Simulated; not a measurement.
Geometry relaxation of Ge3Si13 (part 2 of 2)

Ge3Si13 (Cm, 16 atoms in the cell); DFT PBEsol, scalar-relativistic, plane waves, PAW, no spin polarisation; cutoff 420 eV, 6×6×6 k-mesh, Gaussian smearing of 0.02 eV. The structure was built on a prototype by a generator; it need not be a known phase.

Geometry of the input (Å; fractional positions):
```
0.0000  5.4704  5.4704
5.4704  0.0000  5.4704
5.4704  5.4704  0.0000
Ge 0.3750  0.3750  0.3750
Ge 0.3750  0.3750  0.8750
Si 0.3750  0.8750  0.3750
Si 0.3750  0.8750  0.8750
Si 0.8750  0.3750  0.3750
Si 0.8750  0.3750  0.8750
Si 0.8750  0.8750  0.3750
Si 0.8750  0.8750  0.8750
Si 0.2500  0.2500  0.2500
Si 0.2500  0.2500  0.7500
Ge 0.2500  0.7500  0.2500
Si 0.2500  0.7500  0.7500
Si 0.7500  0.2500  0.2500
Si 0.7500  0.2500  0.7500
Si 0.7500  0.7500  0.2500
Si 0.7500  0.7500  0.7500
```

### Output, continued
```
--- Per-component energies (eV) ---
  E_band       = -432.257448
  E_kinetic    = 858.219697
  E_local      = -9600.183713  (includes V_loc(G=0)·N_el)
  E_nonlocal   = 1600.272368
  E_hartree    = 4243.663729
  E_xc         = -935.728727
  E_vxc        = -803.060535  (∫ρ·V_xc dr)
  E_paw        = -12424.903350  (= ΣΔE_a)
  E_vpaw       = -974.833100  (= ΣTr[D̂ρ^β])
  E_aug_tail   = 0.000850  (compensation charges beyond the density's cutoff)
  E_ewald      = -4584.283956
  E_core_change = 3.164097  (= ΣΔE_core)
  E_smearing   = -0.000000  (= −TS)
  E_closure    = -0.000000  (closes the sum)
  Σ components = -20839.779004   (vs F -20839.779004, Δ=0.00e0)
--- Forces (eV/Å), atoms counted from 1 ---
  atom   1  Ge     0.00000479    -0.00000479     0.00018014
  atom   2  Ge     0.00003147    -0.00003147     0.00006668
  atom   3  Si    -0.00002646     0.00001813    -0.00000956
  atom   4  Si    -0.00001813     0.00002646    -0.00000956
  atom   5  Si    -0.00007279     0.00010001     0.00002483
  atom   6  Si    -0.00010001     0.00007279     0.00002483
  atom   7  Si     0.00000671    -0.00000671    -0.00013732
  atom   8  Si    -0.00002018     0.00002018     0.00005011
  atom   9  Si     0.00000064    -0.00010745    -0.00001233
  atom  10  Si     0.00010745    -0.00000064    -0.00001233
  atom  11  Ge    -0.00008802     0.00008802    -0.00006361
  atom  12  Si     0.00002110    -0.00002110    -0.00000889
  atom  13  Si     0.00006911    -0.00006911    -0.00004562
  atom  14  Si    -0.00005467     0.00005467     0.00000600
  atom  15  Si     0.00011495    -0.00002411    -0.00002676
  atom  16  Si     0.00002411    -0.00011495    -0.00002676
  max |Σ_I F_I| component: 1.55e-7 eV/Å
--- Stress (GPa, compression-positive) ---
        0.002638       0.000820      -0.000190
        0.000820       0.002638       0.000190
       -0.000190       0.000190       0.002416
  P = ⅓ Tr σ = 0.0026 GPa (0.026 kbar)
--- Band table (eV; the first three rows and the last of 68) ---
  k-point 0: bands = ["-17.6623", "-17.5711", "-17.5707", "-17.5400", "-17.5395", "-17.5393", "-17.5309", "-17.5308", "-17.5141", "-17.5138", "-17.5057", "-17.5041", "-17.4659", "-17.4658", "-17.4138", "-5.5178", "-3.4437", "-3.2643", "-3.1143", "-3.0351", "-1.6499", "-1.4970", "-1.4296", "-1.2430", "-1.2323", "-1.2308", "-0.5462", "-0.4701", "-0.3791", "-0.3443", "3.7053", "3.7254", "3.7297", "3.7364", "3.7463", "3.7638", "5.2894", "5.3420", "5.3564", "5.3953", "5.4198", "5.4436", "5.4751", "5.5460", "6.6479", "6.6662", "6.6710", "7.0480", "7.1078", "7.2241", "7.3328", "7.3579", "7.3982", "7.7146", "7.8470", "7.9886", "8.0848", "9.1506", "9.1578", "9.1915", "9.3472", "9.8414", "9.9403"]
  k-point 1: bands = ["-17.6623", "-17.5712", "-17.5708", "-17.5399", "-17.5394", "-17.5393", "-17.5309", "-17.5309", "-17.5141", "-17.5137", "-17.5057", "-17.5043", "-17.4659", "-17.4658", "-17.4138", "-5.4285", "-3.6268", "-3.2302", "-3.1598", "-3.0596", "-2.0547", "-1.9970", "-1.8803", "-0.8063", "-0.7409", "-0.6254", "-0.3697", "-0.3505", "-0.2701", "0.0795", "3.4061", "3.4136", "3.4162", "3.8051", "3.8064", "3.8253", "4.7589", "4.7955", "4.8049", "5.1861", "5.2112", "5.2371", "5.4733", "5.5176", "5.7215", "6.5112", "6.5247", "7.2449", "7.2620", "7.3807", "7.7514", "7.8850", "7.9678", "8.0452", "8.3929", "8.4410", "8.5390", "9.0688", "9.3771", "9.4117", "9.8287", "9.8973", "9.9080"]
  k-point 2: bands = ["-17.6623", "-17.5712", "-17.5708", "-17.5396", "-17.5394", "-17.5392", "-17.5310", "-17.5310", "-17.5140", "-17.5135", "-17.5057", "-17.5047", "-17.4659", "-17.4658", "-17.4138", "-5.1647", "-4.1737", "-3.1311", "-3.0974", "-2.9525", "-2.4957", "-2.4476", "-2.3471", "-0.3222", "-0.2286", "-0.1303", "-0.0231", "-0.0083", "0.0219", "1.1821", "2.9515", "2.9552", "2.9576", "3.7717", "3.7821", "3.7870", "4.0279", "4.0307", "4.0524", "4.1548", "4.8100", "4.8176", "4.8428", "5.6198", "5.6328", "6.1953", "6.2079", "7.5528", "7.5684", "7.6751", "8.0849", "8.5130", "8.5338", "8.6365", "8.7210", "9.2582", "9.2810", "9.3307", "9.8275", "9.8411", "10.1797", "10.2088", "10.6119"]
  k-point 67: bands = ["-17.6623", "-17.5712", "-17.5709", "-17.5400", "-17.5395", "-17.5393", "-17.5309", "-17.5308", "-17.5141", "-17.5138", "-17.5057", "-17.5040", "-17.4658", "-17.4657", "-17.4138", "-4.5725", "-4.3433", "-3.6762", "-3.4907", "-3.3935", "-3.3200", "-1.4784", "-1.2558", "-1.0905", "-1.0701", "0.8180", "0.9200", "1.0662", "1.1336", "2.7050", "2.7123", "2.7349", "2.7685", "2.7837", "2.8008", "2.8360", "2.8621", "2.8819", "3.1026", "4.6305", "4.6799", "4.7236", "4.8101", "5.1807", "5.2569", "5.3467", "5.3928", "7.5684", "7.7453", "8.8366", "8.8958", "9.0022", "9.1005", "9.6733", "9.7227", "10.7963", "10.8474", "10.8940", "10.9070", "11.2972", "11.3119", "11.3375", "11.3980"]
--- Relaxed structure (4 steps of the walk, 4 accepted, 1 SCFs on fresh bases) ---
  F+E_penalty+E_count = -20839.77900383 eV   max|allowed force component| = 1.802e-4 eV/Å   (the final SCF, on the basis selected at the relaxed cell)
  cell:  # Å, volume = 327.8181 Å³
    - [0.00043476404392623323, 5.47322639973456, 5.472723930726634]
    - [5.472491411633832, 0.0011697521446538107, 5.471988942625906]
    - [5.473661163778486, 5.473661163778486, 0.0]
  atoms:
    - { symbol: Ge, position: [0.37651948793024426, 0.3705402310493892, 0.3764701405101832] }
    - { symbol: Ge, position: [0.37513997213557904, 0.374946396666363, 0.8749568155990288] }
    - { symbol: Si, position: [0.37640170179367183, 0.876316093692648, 0.37640918297724724] }
    - { symbol: Si, position: [0.37640170179367194, 0.8763160936926478, 0.8708730215364325] }
    - { symbol: Si, position: [0.8749153378587775, 0.37492200276338644, 0.3751999019175608] }
    - { symbol: Si, position: [0.8749153378587775, 0.3749220027633865, 0.8749627574602749] }
    - { symbol: Si, position: [0.8708662449884182, 0.8763458197969475, 0.37639396760731714] }
    - { symbol: Si, position: [0.8749383636076339, 0.8751735603917224, 0.8749440380003218] }
    - { symbol: Si, position: [0.2472429753400697, 0.24731529857053824, 0.2526559420753017] }
    - { symbol: Si, position: [0.2472429753400696, 0.24731529857053847, 0.7527857840140904] }
    - { symbol: Ge, position: [0.2483991893055415, 0.7544915350299454, 0.24855463783225673] }
    - { symbol: Si, position: [0.24847138154538456, 0.7541231738973677, 0.7487027222786237] }
    - { symbol: Si, position: [0.754204704200332, 0.2484811834445172, 0.24865705617757528] }
    - { symbol: Si, position: [0.7540972860533507, 0.2485064252215578, 0.7486981443625459] }
    - { symbol: Si, position: [0.7501216701242395, 0.7501424422245222, 0.24987634694752503] }
    - { symbol: Si, position: [0.7501216701242395, 0.7501424422245222, 0.7498595407037135] }
```

### Trajectory as extended XYZ (Å, eV, eV/Å), 5 frames, from step=1 to step=5
```
16
Lattice="0.0000 5.4704 5.4704 5.4704 0.0000 5.4704 5.4704 5.4704 0.0000" Properties=species:S:1:pos:R:3:forces:R:3 step=1 energy=-20839.71967 pressure_GPa=0.14
Ge    4.1028    4.1028    4.1028   -0.2725   0.2725  -0.2962
Ge    6.8380    6.8380    4.1028    0.0001  -0.0001  -0.0238
Si    6.8380    4.1028    6.8380    0.2611   0.2179   0.2386
Si    9.5732    6.8380    6.8380   -0.2179  -0.2611   0.2386
Si    4.1028    6.8380    6.8380   -0.0224   0.0223  -0.0002
Si    6.8380    9.5732    6.8380   -0.0223   0.0224  -0.0002
Si    6.8380    6.8380    9.5732    0.2390  -0.2390  -0.2184
Si    9.5732    9.5732    9.5732    0.0002  -0.0002   0.0221
Si    2.7352    2.7352    2.7352   -0.0020   0.0192  -0.4741
Si    5.4704    5.4704    2.7352   -0.0192   0.0020  -0.4741
Ge    5.4704    2.7352    5.4704    0.2723  -0.2723   0.2727
Si    8.2056    5.4704    5.4704    0.2370  -0.2370   0.2594
Si    2.7352    5.4704    5.4704   -0.2388   0.2388   0.2178
Si    5.4704    8.2056    5.4704   -0.2373   0.2373   0.2368
Si    5.4704    5.4704    8.2056    0.0225  -0.0001   0.0005
Si    8.2056    8.2056    8.2056    0.0001  -0.0225   0.0005
16
Lattice="0.0003 5.4729 5.4724 5.4730 0.0002 5.4726 5.4732 5.4732 0.0000" Properties=species:S:1:pos:R:3:forces:R:3 step=2 energy=-20839.77794 pressure_GPa=-0.01
Ge    4.0887    4.1211    4.0906   -0.0014   0.0014  -0.0362
Ge    6.8412    6.8418    4.1074   -0.0048   0.0048  -0.0314
Si    6.8540    4.1228    6.8558    0.0399  -0.0391  -0.0019
Si    9.5602    6.8290    6.8558    0.0391  -0.0399  -0.0019
Si    4.1082    6.8390    6.8402   -0.0353   0.0459  -0.0077
Si    6.8440    9.5748    6.8402   -0.0459   0.0353  -0.0077
Si    6.8568    6.8262    9.5589    0.0010  -0.0010   0.0397
Si    9.5786    9.5776    9.5746    0.0062  -0.0062   0.0476
Si    2.7362    2.7335    2.7064    0.0016   0.0407  -0.0033
Si    5.4763    5.4736    2.7064   -0.0407  -0.0016  -0.0033
Ge    5.4898    2.7200    5.4885    0.0060  -0.0060  -0.0044
Si    8.2249    5.4581    5.4843    0.0066  -0.0066   0.0369
Si    2.7212    5.4886    5.4900   -0.0058   0.0058  -0.0462
Si    5.4582    8.2248    5.4869   -0.0078   0.0078  -0.0038
Si    5.4705    5.4731    8.2095    0.0421   0.0006   0.0118
Si    8.2099    8.2125    8.2095   -0.0006  -0.0421   0.0118
16
Lattice="0.0007 5.4734 5.4728 5.4726 0.0015 5.4720 5.4741 5.4741 0.0000" Properties=species:S:1:pos:R:3:forces:R:3 step=3 energy=-20839.77890 pressure_GPa=-0.00
Ge    4.0889    4.1222    4.0883    0.0004  -0.0004  -0.0014
Ge    6.8419    6.8433    4.1048   -0.0021   0.0021  -0.0003
Si    6.8563    4.1222    6.8551    0.0030  -0.0036   0.0007
Si    9.5630    6.8289    6.8551    0.0036  -0.0030   0.0007
Si    4.1063    6.8428    6.8399   -0.0012   0.0062  -0.0017
Si    6.8424    9.5788    6.8399   -0.0062   0.0012  -0.0017
Si    6.8569    6.8283    9.5612    0.0003  -0.0003   0.0037
Si    9.5794    9.5799    9.5769    0.0031  -0.0031   0.0075
Si    2.7367    2.7365    2.7065    0.0002   0.0031  -0.0010
Si    5.4746    5.4744    2.7065   -0.0031  -0.0002  -0.0010
Ge    5.4897    2.7214    5.4883    0.0017  -0.0017  -0.0036
Si    8.2255    5.4597    5.4864    0.0024  -0.0024   0.0000
Si    2.7217    5.4894    5.4878   -0.0025   0.0025  -0.0072
Si    5.4591    8.2261    5.4871   -0.0035   0.0035  -0.0033
Si    5.4733    5.4747    8.2098    0.0041   0.0004   0.0043
Si    8.2105    8.2119    8.2098   -0.0004  -0.0041   0.0043
16
Lattice="0.0004 5.4732 5.4727 5.4725 0.0012 5.4720 5.4737 5.4737 0.0000" Properties=species:S:1:pos:R:3:forces:R:3 step=4 energy=-20839.77892 pressure_GPa=0.00
Ge    4.0886    4.1219    4.0882    0.0000   0.0000   0.0002
Ge    6.8413    6.8429    4.1047    0.0000   0.0000   0.0001
Si    6.8561    4.1215    6.8551    0.0000   0.0000   0.0000
Si    9.5627    6.8280    6.8551    0.0000   0.0000   0.0000
Si    4.1059    6.8428    6.8397   -0.0001   0.0001   0.0000
Si    6.8414    9.5783    6.8397   -0.0001   0.0001   0.0000
Si    6.8564    6.8277    9.5614    0.0000   0.0000  -0.0001
Si    9.5789    9.5789    9.5772    0.0000   0.0000   0.0001
Si    2.7365    2.7365    2.7064    0.0000  -0.0001   0.0000
Si    5.4740    5.4740    2.7064    0.0001   0.0000   0.0000
Ge    5.4896    2.7209    5.4880   -0.0001   0.0001  -0.0001
Si    8.2252    5.4590    5.4864    0.0000   0.0000   0.0000
Si    2.7212    5.4893    5.4872    0.0001  -0.0001  -0.0001
Si    5.4584    8.2258    5.4868   -0.0001   0.0001   0.0000
Si    5.4732    5.4742    8.2100    0.0001   0.0000   0.0000
Si    8.2100    8.2109    8.2100    0.0000  -0.0001   0.0000
16
Lattice="0.0004 5.4732 5.4727 5.4725 0.0012 5.4720 5.4737 5.4737 0.0000" Properties=species:S:1:pos:R:3:forces:R:3 step=5 energy=-20839.77900 pressure_GPa=0.00
Ge    4.0886    4.1219    4.0882    0.0000   0.0000   0.0002
Ge    6.8413    6.8429    4.1047    0.0000   0.0000   0.0001
Si    6.8561    4.1215    6.8551    0.0000   0.0000   0.0000
Si    9.5627    6.8280    6.8551    0.0000   0.0000   0.0000
Si    4.1059    6.8428    6.8397   -0.0001   0.0001   0.0000
Si    6.8414    9.5783    6.8397   -0.0001   0.0001   0.0000
Si    6.8564    6.8277    9.5614    0.0000   0.0000  -0.0001
Si    9.5789    9.5789    9.5772    0.0000   0.0000   0.0001
Si    2.7365    2.7365    2.7064    0.0000  -0.0001   0.0000
Si    5.4740    5.4740    2.7064    0.0001   0.0000   0.0000
Ge    5.4896    2.7209    5.4880   -0.0001   0.0001  -0.0001
Si    8.2252    5.4590    5.4864    0.0000   0.0000   0.0000
Si    2.7212    5.4893    5.4872    0.0001  -0.0001   0.0000
Si    5.4584    8.2258    5.4868   -0.0001   0.0001   0.0000
Si    5.4732    5.4742    8.2100    0.0001   0.0000   0.0000
Si    8.2100    8.2109    8.2100    0.0000  -0.0001   0.0000
```

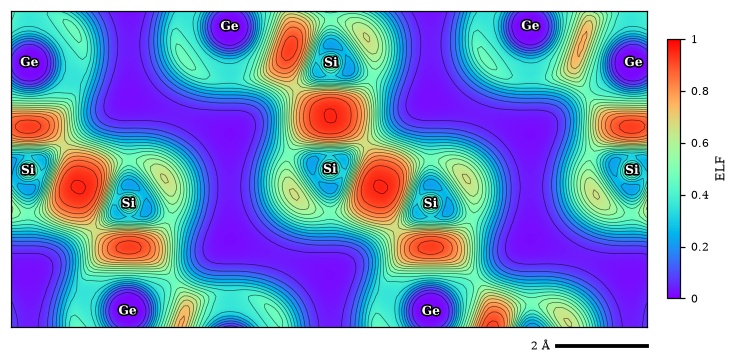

ELF on the (010) plane of the conventional cell. Atoms in the plane: Ge and Si. Si–Si (2.35 Å): the ELF peaks at about 0.95 between the atoms (localised, shared-pair bonding). Si–Ge (2.39 Å): the ELF peaks at about 0.90 between the atoms, which marks localised, shared-pair bonding. The plotted fields are those of the smooth pseudo-waves, so they aren't physical inside the PAW spheres.

### Results in brief

```json
{"quantity": "outcome", "value": "converged"}
{"quantity": "space group (tolerance 0.01 Å)", "value": "Cm (8)"}
{"quantity": "electrons treated", "value": "94"}
{"quantity": "free energy", "value": "−20839.7790 eV"}
{"quantity": "Fermi energy", "value": "6.860 eV"}
{"quantity": "gap on the k-point mesh", "value": "0.38 eV"}
{"quantity": "pressure", "value": "0.00 GPa"}
{"quantity": "final volume", "value": "327.82 Å³"}
{"quantity": "largest force (length of the vector) at the end", "value": "under 0.001 eV/Å"}
{"quantity": "final cell", "value": "a = 7.740 Å, b = 7.739 Å, c = 7.741 Å, α = 59.99°, β = 60.00°, γ = 59.99°"}
{"quantity": "wall time", "value": "4.4 min (CPU time 18 min)"}
{"quantity": "peak memory", "value": "1.4 GiB"}
```

Hardware: 4 threads of Arm Neoverse V1. The host was shared with other jobs. The program was a development build.
